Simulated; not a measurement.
# NiSi2/ZnS/CoSi2: conductance against the thickness of the layer

How fast does the current through NiSi2/ZnS/CoSi2 fall with each added layer? The lower electrode is NiSi2 fluorite(111), the upper one CoSi2 fluorite(111) turned by 180 degrees (type B); the barrier is ZnS wurtzite(0001) (whole bilayers). In the first transport cell, after relaxation, the nearest pair of electrode and barrier is Si–S at 2.33 Å, along the normal, at the lower face and Si–Zn at 2.48 Å, along the normal, at the upper one. All share a net of side 3.84 Å, which strains the lower electrode by +0.0 %, the upper one by +1.3 % and the barrier by -0.3 %, against typed lattice constants near PBE's. The first steps treat the bulk electrodes alone.

Calculated with an electronic-structure code; PBE DFT, plane waves, PAW files, in the first sound run; inputs show where later runs differ.

### Step 1. The structure

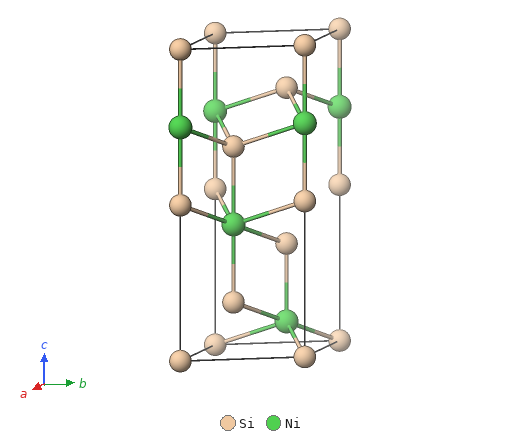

The starting structure, seen slightly off an axis (silicon light orange, nickel green). Bonds to atoms that aren't drawn are left out. Some periodic images of atoms are drawn too.

### Step 2. The strained electrode

The electrode is held to the junction's net and relaxed along the normal; its spacing is used for the ideal lead layers.

The input, input.yaml:

```yaml
crystal:
  lattice:
    - [3.84, 0.0, 0.0]
    - [-1.92, 3.3255375505, 0.0]
    - [0.0, 0.0, 9.4043325761]
  atoms:
    - { symbol: Si, position: [0.0, 0.0, 0.0] }
    - { symbol: Ni, position: [0.3333333333, 0.6666666667, 0.0833333333] }
    - { symbol: Si, position: [0.6666666667, 0.3333333333, 0.1666666667] }
    - { symbol: Si, position: [0.3333333333, 0.6666666667, 0.3333333333] }
    - { symbol: Ni, position: [0.6666666667, 0.3333333333, 0.4166666667] }
    - { symbol: Si, position: [0.0, 0.0, 0.5] }
    - { symbol: Si, position: [0.6666666667, 0.3333333333, 0.6666666667] }
    - { symbol: Ni, position: [0.0, 0.0, 0.75] }
    - { symbol: Si, position: [0.3333333333, 0.6666666667, 0.8333333333] }
kpoints:
  mp_grid: { grid: [12, 12, 3] }
scf:
  occupations: { method: fermi_dirac, width: 0.1 }
  max_iter: 150
hamiltonian:
  xc: pbe
relax:
  f_tol: 0.01
  max_steps: 40
  cell: { fix: [a, b, angles] }
```

Command:

```console
$ dft run input.yaml --threads 8 --pin off --max-ram 24576MiB --backend cpu --events-out ev --progress --plain --runs-dir out
```

Numbers of over 12 decimals in the logs are rounded to 6 here.

Output:

```text
Engine: dft, x86_64-unknown-linux-gnu
Pseudopotentials: kind: paw
Pseudopotential: Si, paw, valence charge 4, recommended cutoff 420 eV (normal), Si.paw
Pseudopotential: Ni, paw, valence charge 18, recommended cutoff 420 eV (normal), Ni.paw
Functional definition: PBE
  parameter kappa = 0.804
  parameter beta = 0.066725
  exchange = pbe_x(kappa = kappa, mu = beta*pi^2/3)
  correlation = pbe_c(beta = beta)
Crystal: 9 atoms, lattice volume = 120.094 Å³
Basis set: ecut = 420 eV, 2287 PW (Γ), exchange–correlation on 54×54×128 points (8 copies of the dense FFT grid, shifted against one another)
Bands: 48, of which v1, the nominal top of the filled ones, is band 39 counted from 1 (38 counted from 0)
Symmetry: 36 space group operations
Space group: R-3m (ITA 166), of the structure as read, at distance tolerance 4.9e-5 Å
k-points: 50 of 432
Non-local potential: Si, projectors of the file, l = 0: 2, l = 1: 2, l = 2: 2
Non-local potential: Ni, projectors of the file, l = 0: 3, l = 1: 2, l = 2: 3, l = 3: 1
PAW form: soft (Blöchl's): semilocal exchange-correlation on the pseudo side does not see the compensation charge
PAW one-centre angular grid: Si, 110 points (default); XC on 64 Gauss nodes
PAW one-centre angular grid: Ni, 590 points (default); XC on 64 Gauss nodes
Initial density: superposition of atomic densities (neutral atoms: chi_scale 0, normalization atom), corrected by the library's trained network
Initial wavefunctions: pseudopotential atomic-orbital guess
Functional: x = pbe(κ = 0.804, μ = 0.219515), c = pbe(β = 0.066725)
SCF iter   1: F=—  HF=-21337.252623 eV  |F-HF|=—  |Δ(HF+E_count)|=         —  Δρ=1.04e-2  dr2=9.32e-2  ethr=1.77e-3  ⟨swp⟩=7.7  Hψ=10336  notcnv=0  defer=3
preconditioner: auto → Kerker (q_TF=auto, 2.539 Å⁻¹)  [metal: Δε(μ)=0.023 eV  Ē_g=7.331 eV  σ=0.100 eV  W_gap=0.06  n_scr=36 (ndim 8)  ℏωp=24.9 eV  f_vac=0.000  D(μ)=2.76/eV (n_scr^D=24)]
SCF iter   2: F=—  HF=-21337.243994 eV  |F-HF|=—  |Δ(HF+E_count)|=   8.63e-3  Δρ=4.22e-3  dr2=1.86e-2  ethr=1.19e-4  ⟨swp⟩=2.0  Hψ=3009  notcnv=0  defer=3
SCF iter   3: F=—  HF=-21337.242059 eV  |F-HF|=—  |Δ(HF+E_count)|=   1.93e-3  Δρ=5.37e-4  dr2=2.74e-4  ethr=2.38e-5  ⟨swp⟩=1.3  Hψ=2550  notcnv=0  defer=4
SCF iter   4: F=—  HF=-21337.242211 eV  |F-HF|=—  |Δ(HF+E_count)|=   1.52e-4  Δρ=1.99e-4  dr2=6.31e-5  ethr=3.51e-7  ⟨swp⟩=2.1  Hψ=4300  notcnv=0  defer=4
SCF iter   5: F=—  HF=-21337.242202 eV  |F-HF|=—  |Δ(HF+E_count)|=   8.60e-6  Δρ=2.08e-4  dr2=3.77e-5  ethr=8.09e-8  ⟨swp⟩=2.0  Hψ=3766  notcnv=0  defer=4
SCF iter   6: F=—  HF=-21337.242205 eV  |F-HF|=—  |Δ(HF+E_count)|=   2.70e-6  Δρ=7.05e-5  dr2=5.38e-6  ethr=4.83e-8  ⟨swp⟩=2.0  Hψ=3339  notcnv=0  defer=4
SCF iter   7: F=—  HF=-21337.242206 eV  |F-HF|=—  |Δ(HF+E_count)|=   1.71e-6  Δρ=1.17e-5  dr2=2.37e-7  ethr=6.89e-9  ⟨swp⟩=2.0  Hψ=3258  notcnv=0  defer=4
SCF iter   8: F=-21337.242207 eV  HF=-21337.242207 eV  |F-HF|=2.44e-9  |Δ(HF+E_count)|=   1.48e-7  Δρ=2.72e-6  dr2=1.45e-8  ethr=1.28e-10  ⟨swp⟩=4.1  Hψ=8490  notcnv=0
SCF 1 converged in 8 iterations: F = -21337.242207 eV  dr2 = 1.45e-8
  greatest PAW one-centre occupation: 1.000 electrons in one spin orbital (limit 2), on the Ni atom at site 7 (counted from 0), in its partial waves of l = 1
relax step   1: F+E_penalty+E_count = -21337.24220659 eV  Δ(F+E_penalty+E_count) = +0.000e0 eV  max|allowed force component| = 3.279e-2 eV/Å  Δτ_max = 0.0000 Å  P = +1.161 GPa  Ω = 120.094 Å³  fix = [a, b, alpha, beta, gamma]  reactions: a +0.713, b +0.713 GPa  (8 SCF iters, dr2 threshold 1.00e-7 eV, accepted)
Crystal: 9 atoms, lattice volume = 120.669 Å³
Basis set: ecut = 420 eV, 2323 PW (Γ), exchange–correlation on 54×54×128 points (8 copies of the dense FFT grid, shifted against one another)
Initial density: handed on by an earlier stage of this run
Initial wavefunctions: those handed on with the density
iter 1 solved again at ethr=9.69e-7 eV; its pass at ethr=3.10e-3 eV (dr2=7.56e-4 eV) is discarded
SCF iter   1: F=—  HF=-21337.248298 eV  |F-HF|=—  |Δ(HF+E_count)|=         —  Δρ=9.92e-4  dr2=6.29e-4  ethr=9.69e-7  ⟨swp⟩=2.2  Hψ=11006  notcnv=0
preconditioner: auto → Kerker (q_TF=auto, 2.537 Å⁻¹)  [metal: Δε(μ)=0.019 eV  Ē_g=7.325 eV  σ=0.100 eV  W_gap=0.05  n_scr=36 (ndim 8)  ℏωp=24.8 eV  f_vac=0.002  D(μ)=2.71/eV (n_scr^D=24)]
SCF iter   2: F=—  HF=-21337.248177 eV  |F-HF|=—  |Δ(HF+E_count)|=   1.22e-4  Δρ=4.06e-4  dr2=1.28e-4  ethr=8.07e-7  ⟨swp⟩=1.1  Hψ=2476  notcnv=0
SCF iter   3: F=—  HF=-21337.248158 eV  |F-HF|=—  |Δ(HF+E_count)|=   1.81e-5  Δρ=1.87e-4  dr2=3.25e-5  ethr=1.64e-7  ⟨swp⟩=1.0  Hψ=2418  notcnv=0
SCF iter   4: F=—  HF=-21337.248156 eV  |F-HF|=—  |Δ(HF+E_count)|=   2.19e-6  Δρ=9.12e-5  dr2=9.64e-6  ethr=4.16e-8  ⟨swp⟩=2.2  Hψ=3499  notcnv=0
iter 5 did not close the SCF: its close was put off for the readings that it lacked (scf_convergence_deferred on its scf_iter line)
SCF iter   5: F=-21337.248157 eV  HF=-21337.248157 eV  |F-HF|=4.14e-8  |Δ(HF+E_count)|=   2.76e-7  Δρ=1.64e-5  dr2=4.60e-7  ethr=1.24e-8  ⟨swp⟩=1.8  Hψ=3169  notcnv=0
SCF iter   6: F=-21337.248157 eV  HF=-21337.248157 eV  |F-HF|=4.38e-9  |Δ(HF+E_count)|=   1.93e-7  Δρ=7.10e-6  dr2=5.70e-8  ethr=5.90e-10  ⟨swp⟩=2.8  Hψ=8841  notcnv=0
SCF 2 converged in 6 iterations: F = -21337.248157 eV  dr2 = 5.70e-8
relax step   2: F+E_penalty+E_count = -21337.24815675 eV  Δ(F+E_penalty+E_count) = -5.950e-3 eV  max|allowed force component| = 1.990e-2 eV/Å  Δτ_max = 0.0049 Å  P = +0.465 GPa  Ω = 120.669 Å³  energy of the carried Pulay correction = -1.587e-4 eV  fix = [a, b, alpha, beta, gamma]  reactions: a +0.236, b +0.236 GPa  (6 SCF iters, dr2 threshold 9.00e-7 eV, accepted)
Crystal: 9 atoms, lattice volume = 121.165 Å³
Basis set: ecut = 420 eV, 2335 PW (Γ), exchange–correlation on 54×54×128 points (8 copies of the dense FFT grid, shifted against one another)
iter 1 solved again at ethr=7.64e-7 eV; its pass at ethr=3.10e-3 eV (dr2=5.96e-4 eV) is discarded
SCF iter   1: F=—  HF=-21337.249874 eV  |F-HF|=—  |Δ(HF+E_count)|=         —  Δρ=8.74e-4  dr2=4.76e-4  ethr=7.64e-7  ⟨swp⟩=2.2  Hψ=10989  notcnv=0
preconditioner: auto → Kerker (q_TF=auto, 2.535 Å⁻¹)  [metal: Δε(μ)=0.044 eV  Ē_g=7.297 eV  σ=0.100 eV  W_gap=0.11  n_scr=36 (ndim 8)  ℏωp=24.8 eV  f_vac=0.002  D(μ)=2.69/eV (n_scr^D=24)]
SCF iter   2: F=—  HF=-21337.249773 eV  |F-HF|=—  |Δ(HF+E_count)|=   1.00e-4  Δρ=3.63e-4  dr2=1.00e-4  ethr=6.10e-7  ⟨swp⟩=1.1  Hψ=2476  notcnv=0
SCF iter   3: F=—  HF=-21337.249762 eV  |F-HF|=—  |Δ(HF+E_count)|=   1.17e-5  Δρ=1.65e-4  dr2=2.56e-5  ethr=1.29e-7  ⟨swp⟩=1.0  Hψ=2400  notcnv=0
SCF iter   4: F=—  HF=-21337.249760 eV  |F-HF|=—  |Δ(HF+E_count)|=   1.19e-6  Δρ=8.16e-5  dr2=7.75e-6  ethr=3.29e-8  ⟨swp⟩=2.2  Hψ=3626  notcnv=0
iter 5 did not close the SCF: its close was put off for the readings that it lacked (scf_convergence_deferred on its scf_iter line)
SCF iter   5: F=-21337.249761 eV  HF=-21337.249761 eV  |F-HF|=3.75e-8  |Δ(HF+E_count)|=   2.66e-7  Δρ=1.50e-5  dr2=3.75e-7  ethr=9.94e-9  ⟨swp⟩=1.8  Hψ=3233  notcnv=0
SCF iter   6: F=-21337.249761 eV  HF=-21337.249761 eV  |F-HF|=5.68e-10  |Δ(HF+E_count)|=   1.63e-7  Δρ=7.02e-6  dr2=5.41e-8  ethr=4.80e-10  ⟨swp⟩=2.9  Hψ=8591  notcnv=0
SCF 3 converged in 6 iterations: F = -21337.249761 eV  dr2 = 5.41e-8
relax step   3: F+E_penalty+E_count = -21337.24976079 eV  Δ(F+E_penalty+E_count) = -1.604e-3 eV  max|allowed force component| = 1.782e-3 eV/Å  Δτ_max = 0.0049 Å  P = -0.119 GPa  Ω = 121.165 Å³  energy of the carried Pulay correction = -2.952e-4 eV  fix = [a, b, alpha, beta, gamma]  reactions: a -0.178, b -0.178 GPa  (6 SCF iters, dr2 threshold 9.00e-7 eV, accepted)
Initial wavefunctions: pseudopotential atomic-orbital guess (no wavefunctions were taken with the density)
iter 1 solved again at ethr=3.71e-6 eV; its pass at ethr=3.10e-3 eV (dr2=2.90e-3 eV) is discarded
SCF iter   1: F=—  HF=-21337.249889 eV  |F-HF|=—  |Δ(HF+E_count)|=         —  Δρ=2.01e-4  dr2=1.08e-6  ethr=3.71e-6  ⟨swp⟩=2.8  Hψ=15269  notcnv=0
eigensolver tolerance schedule: the retry pair's looser diagonalisation over-reported the residual by 2694.11 of it (diagonalisation noise at an unbounded share of the residual, at the tolerance the schedule requests for it); recorded, not acted on — ethr = c·dr2/N_el stays at c = 1.0e-1
SCF iter   2: F=—  HF=-21337.250017 eV  |F-HF|=—  |Δ(HF+E_count)|=   1.27e-4  Δρ=1.02e-4  dr2=2.88e-7  ethr=1.38e-9  ⟨swp⟩=2.9  Hψ=4922  notcnv=0
SCF iter   3: F=—  HF=-21337.250077 eV  |F-HF|=—  |Δ(HF+E_count)|=   6.02e-5  Δρ=4.05e-6  dr2=1.59e-8  ethr=3.70e-10  ⟨swp⟩=1.0  Hψ=2404  notcnv=0
SCF iter   4: F=—  HF=-21337.250077 eV  |F-HF|=—  |Δ(HF+E_count)|=   5.02e-9  Δρ=1.12e-6  dr2=2.62e-9  ethr=2.04e-11  ⟨swp⟩=2.3  Hψ=3227  notcnv=0
SCF iter   5: F=—  HF=-21337.250077 eV  |F-HF|=—  |Δ(HF+E_count)|=   1.52e-9  Δρ=5.23e-7  dr2=5.97e-10  ethr=3.36e-12  ⟨swp⟩=2.1  Hψ=3494  notcnv=0
SCF iter   6: F=-21337.250077 eV  HF=-21337.250077 eV  |F-HF|=7.28e-12  |Δ(HF+E_count)|=  4.73e-10  Δρ=7.23e-8  dr2=5.76e-12  ethr=1.00e-12  ⟨swp⟩=3.0  Hψ=9712  notcnv=0
SCF 4 converged in 6 iterations: F = -21337.250077 eV  dr2 = 5.76e-12
relax step   4: F+E_penalty+E_count = -21337.25007692 eV  Δ(F+E_penalty+E_count) = -3.161e-4 eV  max|allowed force component| = 1.819e-3 eV/Å  Δτ_max = 0.0000 Å  P = -0.118 GPa  Ω = 121.165 Å³  fix = [a, b, alpha, beta, gamma]  reactions: a -0.178, b -0.178 GPa  stress off target by 2.65e-3 GPa on what of the cell is left free  SCF on the basis re-selected at this cell (its energy is not comparable with the rows above)  (6 SCF iters)
basis re-selected at this cell: Δ(F+E_penalty+E_count) = -3.161e-4 eV, ΔP = +0.001 GPa vs the last step (what re-selecting the basis moved, of the pressure what is left beyond the Pulay correction that the steps carried, after the strain that the cell walked since its last selection, with what the two solves' SCF thresholds leave and, on support functions, any second-order correction that the steps lacked; it is no m [...]
SCF converged after 6 iterations
Free energy (F): -21337.250077 eV
Harris-Foulkes:  -21337.250077 eV  (|F-HF|=7.28e-12)
Internal energy: -21337.161385 eV  (E = F + TS)
E sigma→0 (E₀):  -21337.205731 eV
Entropy (-TS):   -0.088692 eV (-9.855 meV/atom)
Fermi energy:    12.854145 eV
--- Per-component energies (eV) ---
  E_band       = -1054.656557
  E_kinetic    = 1107.518585
  E_local      = -14804.914070  (includes V_loc(G=0)·N_el)
  E_nonlocal   = 2038.793481
  E_hartree    = 6399.499202
  E_xc         = -596.351412
  E_vxc        = -623.499590  (∫ρ·V_xc dr)
  E_paw        = -7954.306847  (= ΣΔE_a)
  E_vpaw       = -1571.555134  (= ΣTr[D̂ρ^β])
  E_aug_tail   = 0.001692  (compensation charges beyond the density's cutoff)
  E_ewald      = -7527.402015
  E_smearing   = -0.088692  (= −TS)
  E_closure    = -0.000000  (closes the sum)
  Σ components = -21337.250077   (vs F -21337.250077, Δ=0.00e0)
--- Forces (eV/Å), atoms counted from 1 ---
  atom   1  Si    -0.00000000    -0.00000000    -0.00181871
  atom   2  Ni     0.00000000     0.00000000     0.00000000
  atom   3  Si    -0.00000000     0.00000000     0.00181871
  atom   4  Si    -0.00000000    -0.00000000    -0.00181871
  atom   5  Ni     0.00000000     0.00000000    -0.00000000
  atom   6  Si     0.00000000     0.00000000     0.00181871
  atom   7  Si     0.00000000    -0.00000000    -0.00181871
  atom   8  Ni    -0.00000000    -0.00000000     0.00000000
  atom   9  Si     0.00000000     0.00000000     0.00181871
  max |Σ_I F_I| component: 3.39e-17 eV/Å
--- Stress (GPa, compression-positive) ---
       -0.177885       0.000000       0.000000
       -0.000000      -0.177885       0.000000
        0.000000       0.000000       0.002655
  P = ⅓ Tr σ = -0.1177 GPa (-1.177 kbar)
--- Relaxed structure (3 steps of the walk, 3 accepted, 1 SCFs on fresh bases) ---
  F+E_penalty+E_count = -21337.25007692 eV   max|allowed force component| = 1.819e-3 eV/Å   (the final SCF, on the basis selected at the relaxed cell)
  cell:  # Å, volume = 121.1654 Å³
    - [3.840000, 0, 0]
    - [-1.920000, 3.325538, 0]
    - [0, 0, 9.488240]
  atoms:
    - { symbol: Si, position: [0, 0, -0.00103581] }
    - { symbol: Ni, position: [0.333333, 0.666667, 0.083333] }
    - { symbol: Si, position: [0.666667, 0.333333, 0.167702] }
    - { symbol: Si, position: [0.333333, 0.666667, 0.332298] }
    - { symbol: Ni, position: [0.666667, 0.333333, 0.416667] }
    - { symbol: Si, position: [0, 0, 0.501036] }
    - { symbol: Si, position: [0.666667, 0.333333, 0.665631] }
    - { symbol: Ni, position: [0, 0, 0.750000] }
    - { symbol: Si, position: [0.333333, 0.666667, 0.834369] }
```

It took 8 s on 8 threads of Intel Xeon 6975P-C (Granite Rapids), shared host; peak memory 0.79 GiB.

This run has no spin polarisation, although Ni can carry a moment.

Step by step:

```csv
step,energy less that of the first step (eV),largest force component (eV/Å),pressure (GPa),volume (Å³)
1,0.0000,0.0328,1.16,120.09
2,-0.0060,0.0199,0.46,120.67
3,-0.0076,0.0018,-0.12,121.17
4*,-0.0079,0.0018,-0.12,121.17
```

Relaxation steps marked * repeat the geometry before them on a plane-wave basis chosen anew for their cell, so energy and pressure can jump there.

The run keeps the 36 symmetry operations that it works with, so distortions that break them were not tested.

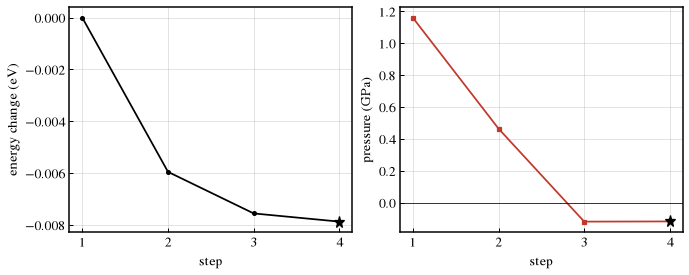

Energy and pressure along the relaxation. Stars mark steps on a basis chosen anew.

```csv
cell as run,before,after,change
a (Å),3.840,3.840,-0.0 %
b (Å),3.840,3.840,-0.0 %
c (Å),9.404,9.488,+0.9 %
volume (Å³/atom),13.34,13.46,+0.9 %
```

This step gave:

| Property | Result |
| --- | --- |
| free energy | -21337.2501 eV |
| Fermi energy | 12.85 eV |
| pressure | -0.1177 GPa |

The relaxation ends with a largest force component of 0.0018 eV/Å.

[end of part 1 of 5]

[Logs are printed without paths, hosts, clocks, repeated set-up lines and the standing remarks that a program may print on its own settings, such as how far it seeks lower states.]

[Hosts, paths, dates, database ids (printed as entryN), source tags and the programs' standing remarks are cut or masked in the printed files.]
